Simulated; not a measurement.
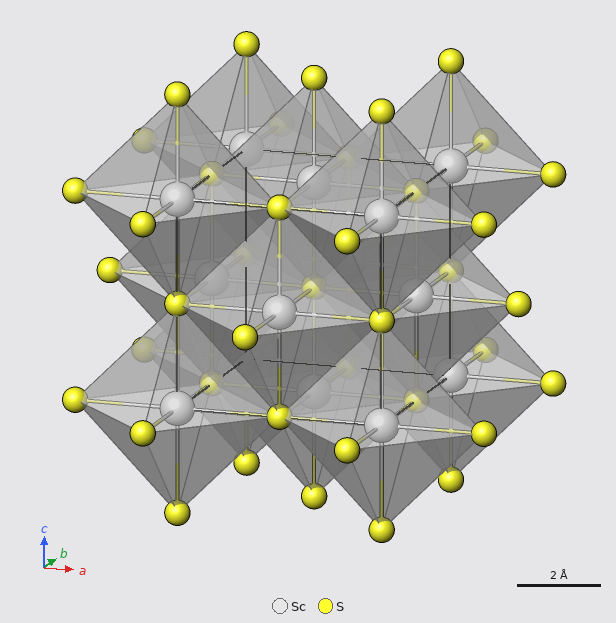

Structure drawing (polyhedral), viewed slightly off an axis. The conventional unit cell is drawn as a box. Some neighbours outside the box are added.

ScS, rock salt (NaCl type), space group Fm-3m (No. 225), a = 5.217 Å, b = 5.217 Å, c = 5.217 Å, α = 90.00°, β = 90.00°, γ = 90.00°. It goes back to a random cell made by a generator, so it need not be a real form of the compound. Earlier steps of the study may have refined or changed the cell and positions. It went into a calculation with the program.

This one geometry was computed with an electronic-structure code (DFT, plane waves, PAW) at three levels of theory: r2SCAN, LDA and PBE.

Which level gives the highest pressure at this volume, and what does that say about its equilibrium volume?

Highest: PBE (0.0 GPa), which points to the largest equilibrium volume. Lowest, with the smallest volume: LDA (-7.1 GPa). Levels within 0.5 GPa of each other can't be told apart.

How does the band gap change with the level of theory?

All levels give a metal.

Collect the results in a table.

| level | cutoff (eV) | k-mesh of the run's cell | gap (eV) | pressure (GPa) |
| --- | --- | --- | --- | --- |
| r2SCAN | 500 | 18×18×18 | metal | -0.5 |
| LDA | 420 | 18×18×18 | metal | -7.1 |
| PBE | 420 | 18×18×18 | metal | 0.0 |

Gaps are taken on the k-mesh, the band path or extra points of each run.

Wall time of the runs with 2 atoms in the input: PBE single point, 25 s; LDA single point, 26 s; r2SCAN single point, 41 s. They ran on one thread of Intel Xeon Platinum 8259CL (Skylake/Cascade Lake). The times give a sense of scale, and aren't a controlled comparison. The hosts were shared, and the program was a development build.
